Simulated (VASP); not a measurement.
**Single-point calculation of HgSe**

HgSe (F-43m, 2 atoms in the cell), computed with DFT, plane waves, PAW, settings varied from a PBEsol run (VASP 6.6.1).

The structure was built on a prototype by a generator. The geometry comes from this level: r2SCAN.

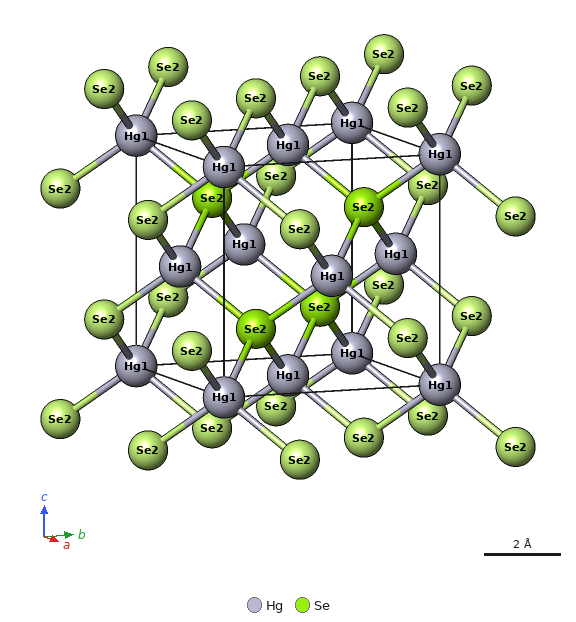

Figure 1. The structure as given in the input (ball-and-stick view of the cell 4 times as large as that of the calculation, set on its symmetry axes, seen at an oblique angle; neighbours outside the cell are drawn fainter; atoms are numbered from 1 in the order of the input). Near neighbours in the crystal (not all of them lie inside the picture): Hg has 4 Se at 2.68 Å; Se has 4 Hg at 2.68 Å.

### Results in brief

- outcome: converged
- space group (tolerance 0.01 Å): F-43m (216)
- electrons treated: 18
- free energy: −4.8061 eV
- Fermi energy: 1.153 eV
- band gap: none (metallic)
- pressure: −0.96 GPa
- largest force (length of the vector): under 0.001 eV/Å
- hardware: 1 CPU thread, shared host
- wall time: 18 s
- peak memory: 0.21 GiB

### Notes

Settings noted for this run: ALGO = VeryFast. Spin–orbit coupling is left out, which matters for Hg.

### INCAR
```
ENCUT = 520.000000
SIGMA = 0.020000
EDIFF = 1.00e-07
GGA = PS
PREC = Accurate
IBRION = -1
ISIF = 2
ISMEAR = -1
NBANDS = 16
NELM = 120
NSW = 0
LASPH = .TRUE.
LCHARG = .FALSE.
LWAVE = .FALSE.
LREAL = .FALSE.
ALGO = VeryFast
```

### KPOINTS
```
KPOINTS created by Atomic Simulation Environment
0
Gamma
8 8 8
0 0 0
```

### POSCAR
```
Hg Se
 1.0000000000000000
    -0.0000000000000000    3.0926650950901058    3.0926650950901058
     3.0926650950901058    0.0000000000000000    3.0926650950901058
     3.0926650950901058    3.0926650950901058    0.0000000000000000
 Hg  Se
   1   1
Cartesian
  0.0000000000000000  0.0000000000000000 -0.0000000000000000
  1.5463325475450529  1.5463325475450529  1.5463325475450529
```

Launch command:
```bash
mpirun -np 1 vasp_std
```

### OSZICAR
```
N       E                     dE             d eps       ncg     rms          rms(c)
RMM:   1     0.172374113952E+03    0.17237E+03   -0.53501E+03   464   0.804E+02
RMM:   2     0.373679083733E+02   -0.13501E+03   -0.13036E+03   464   0.194E+02
RMM:   3     0.119647985634E+01   -0.36171E+02   -0.28104E+02   464   0.834E+01
RMM:   4    -0.425414652301E+01   -0.54506E+01   -0.38171E+01   464   0.351E+01
RMM:   5    -0.500520386764E+01   -0.75106E+00   -0.50734E+00   464   0.130E+01
RMM:   6    -0.510119165415E+01   -0.95988E-01   -0.72347E-01   464   0.475E+00
RMM:   7    -0.511382594669E+01   -0.12634E-01   -0.10925E-01   464   0.187E+00
RMM:   8    -0.511571466044E+01   -0.18887E-02   -0.17339E-02   464   0.752E-01
RMM:   9    -0.511601226286E+01   -0.29760E-03   -0.28312E-03  1140   0.308E-01
RMM:  10    -0.511607415278E+01   -0.61890E-04   -0.59146E-04  1122   0.138E-01
RMM:  11    -0.511608112561E+01   -0.69728E-05   -0.64881E-05  1130   0.481E-02
RMM:  12    -0.511608262598E+01   -0.15004E-05   -0.14713E-05  1119   0.221E-02    0.696E+00
RMM:  13    -0.482688882696E+01    0.28919E+00   -0.51055E-01  1810   0.463E+00    0.547E+00
RMM:  14    -0.480905953659E+01    0.17829E-01   -0.15286E-02  1435   0.640E-01    0.257E+00
RMM:  15    -0.480604993638E+01    0.30096E-02   -0.37904E-03  1133   0.656E-01    0.102E-01
RMM:  16    -0.480604152016E+01    0.84162E-05   -0.44604E-04  1076   0.170E-01    0.421E-02
RMM:  17    -0.480605717003E+01   -0.15650E-04   -0.46345E-05  1089   0.658E-02    0.306E-02
RMM:  18    -0.480605952253E+01   -0.23525E-05   -0.92743E-06  1066   0.260E-02    0.932E-03
RMM:  19    -0.480605983353E+01   -0.31100E-06   -0.14229E-06  1101   0.118E-02    0.211E-03
RMM:  20    -0.480605976688E+01    0.66646E-07   -0.19641E-07   823   0.379E-03
   1 F= -.48060598E+01 E0= -.48059833E+01  d E =-.152880E-03
```

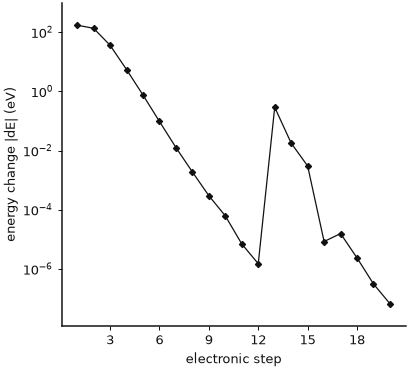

Figure 2. Convergence of the self-consistent field: energy change |dE| against the electronic step. It takes 20 electronic steps.

### Parts of OUTCAR
```
k-points           NKPTS =     29   k-points in BZ     NKDIM =     29   number of bands    NBANDS=     16

   NELECT =      18.0000    total number of electrons

   dimension x,y,z NGX =    36 NGY =   36 NGZ =   36
   dimension x,y,z NGXF=    72 NGYF=   72 NGZF=   72

  energy-cutoff  :      520.00
  volume of cell :       59.16
      direct lattice vectors                 reciprocal lattice vectors
     0.000000000  3.092665095  3.092665095    -0.161672856  0.161672856  0.161672856
     3.092665095  0.000000000  3.092665095     0.161672856 -0.161672856  0.161672856
     3.092665095  3.092665095  0.000000000     0.161672856  0.161672856 -0.161672856

 k-points in reciprocal lattice and weights: KPOINTS created by Atomic Simulation Env
   0.00000000  0.00000000  0.00000000       0.002
   0.12500000  0.00000000  0.00000000       0.016
   0.25000000  0.00000000  0.00000000       0.016
   0.37500000  0.00000000  0.00000000       0.016
   0.50000000  0.00000000  0.00000000       0.008
   0.12500000  0.12500000  0.00000000       0.012
   0.25000000  0.12500000  0.00000000       0.047
   0.37500000  0.12500000  0.00000000       0.047
   0.50000000  0.12500000  0.00000000       0.047
  -0.37500000  0.12500000  0.00000000       0.047
  -0.25000000  0.12500000  0.00000000       0.047
  -0.12500000  0.12500000  0.00000000       0.023
   0.25000000  0.25000000  0.00000000       0.012
   0.37500000  0.25000000  0.00000000       0.047
   0.50000000  0.25000000  0.00000000       0.047
  -0.37500000  0.25000000  0.00000000       0.047
  -0.25000000  0.25000000  0.00000000       0.023
   0.37500000  0.37500000  0.00000000       0.012
   0.50000000  0.37500000  0.00000000       0.047
  -0.37500000  0.37500000  0.00000000       0.023
   0.50000000  0.50000000  0.00000000       0.006
   0.37500000  0.25000000  0.12500000       0.047
   0.50000000  0.25000000  0.12500000       0.094
  -0.37500000  0.25000000  0.12500000       0.047
   0.50000000  0.37500000  0.12500000       0.047
  -0.37500000  0.37500000  0.12500000       0.094
  -0.25000000  0.37500000  0.12500000       0.047
  -0.37500000  0.50000000  0.12500000       0.023
  -0.25000000  0.50000000  0.25000000       0.012

 E-fermi :   1.1526

 k-point     1 :       0.0000    0.0000    0.0000
  band No.  band energies     occupation
      1     -12.0062      2.00000
      2      -5.7417      2.00000
      3      -5.7417      2.00000
      4      -5.7417      2.00000
      5      -5.0738      2.00000
      6      -5.0738      2.00000
      7       0.0452      2.00000
      8       1.1385      1.33712
      9       1.1385      1.33712
     10       1.1385      1.33712
     11       6.6170      0.00000
     12       6.6170      0.00000
     13       6.6170      0.00000
     14       9.3541      0.00000
     15      12.3209      0.00000
     16      12.7558      0.00000

 k-point     2 :       0.1250    0.0000    0.0000
  band No.  band energies     occupation
      1     -11.9463      2.00000
      2      -5.7140      2.00000
      3      -5.7140      2.00000
      4      -5.7132      2.00000
      5      -5.0757      2.00000
      6      -5.0757      2.00000
      7      -0.7577      2.00000
      8       0.9933      1.99930
      9       0.9933      1.99930
     10       1.6801      0.00000
     11       6.2478      0.00000
     12       6.8212      0.00000
     13       6.8212      0.00000
     14      10.3476      0.00000
     15      11.4705      0.00000
     16      11.4708      0.00000

 k-point     3 :       0.2500    0.0000    0.0000
  band No.  band energies     occupation
      1     -11.7974      2.00000
      2      -5.6527      2.00000
      3      -5.6527      2.00000
      4      -5.5764      2.00000
      5      -5.0710      2.00000
      6      -5.0710      2.00000
      7      -2.0483      2.00000
      8       0.6685      2.00000
      9       0.6685      2.00000
     10       2.1169      0.00000
     11       6.3945      0.00000
     12       7.1855      0.00000
     13       7.1855      0.00000
     14      10.5237      0.00000
     15      11.1774      0.00000
     16      11.1774      0.00000

 k-point     4 :       0.3750    0.0000    0.0000
  band No.  band energies     occupation
      1     -11.6425      2.00000
      2      -5.6027      2.00000
      3      -5.6027      2.00000
      4      -5.2255      2.00000
      5      -5.0482      2.00000
      6      -5.0482      2.00000
      7      -3.3098      2.00000
      8       0.3681      2.00000
      9       0.3681      2.00000
     10       2.1800      0.00000
     11       7.3217      0.00000
     12       7.3343      0.00000
     13       7.3343      0.00000
     14      10.1645      0.00000
     15      11.8714      0.00000
     16      11.8714      0.00000

 k-point     5 :       0.5000    0.0000    0.0000
  band No.  band energies     occupation
      1     -11.5766      2.00000
      2      -5.5864      2.00000
      3      -5.5864      2.00000
      4      -5.0321      2.00000
      5      -5.0321      2.00000
      6      -4.7902      2.00000
      7      -4.0892      2.00000
      8       0.2483      2.00000
      9       0.2483      2.00000
     10       2.1627      0.00000
     11       7.3386      0.00000
     12       7.3386      0.00000
     13       7.9144      0.00000
     14      10.1825      0.00000
     15      12.7929      0.00000
     16      14.2536      0.00000

 [... the levels of 23 k-points are left out ...]

 k-point    29 :      -0.2500    0.5000    0.2500
  band No.  band energies     occupation
      1     -11.4332      2.00000
      2      -5.4703      2.00000
      3      -5.3868      2.00000
      4      -5.1345      2.00000
      5      -5.1244      2.00000
      6      -4.5383      2.00000
      7      -3.9193      2.00000
      8      -1.3785      2.00000
      9      -1.1211      2.00000
     10       4.5793      0.00000
     11       6.2042      0.00000
     12       7.0893      0.00000
     13       8.5096      0.00000
     14      10.9834      0.00000
     15      13.3372      0.00000
     16      13.5276      0.00000

  Total       -0.3561617     -0.3561617     -0.3561617      0.0000000      0.0000000      0.0000000
  in kB       -9.6455964     -9.6455964     -9.6455964      0.0000000      0.0000000      0.0000000
  external PRESSURE =      -9.6455964 kB  Pullay stress =       0.0000000 kB

 POSITION                                       TOTAL-FORCE (eV/Angst)
 -----------------------------------------------------------------------------------
      0.00000      0.00000      0.00000        -0.000000     -0.000000      0.000000
      1.54633      1.54633      1.54633         0.000000      0.000000     -0.000000
 -----------------------------------------------------------------------------------
    total drift:                               -0.000000     -0.000000      0.000000

  FREE ENERGIE OF THE ION-ELECTRON SYSTEM (eV)
  ---------------------------------------------------
  free  energy   TOTEN  =        -4.8060597669 eV

  energy  without entropy=       -4.8059068866  energy(sigma->0) =       -4.80598333
```

Hardware: one MPI rank of Intel Xeon 6975P-C. The machine was shared with other jobs.
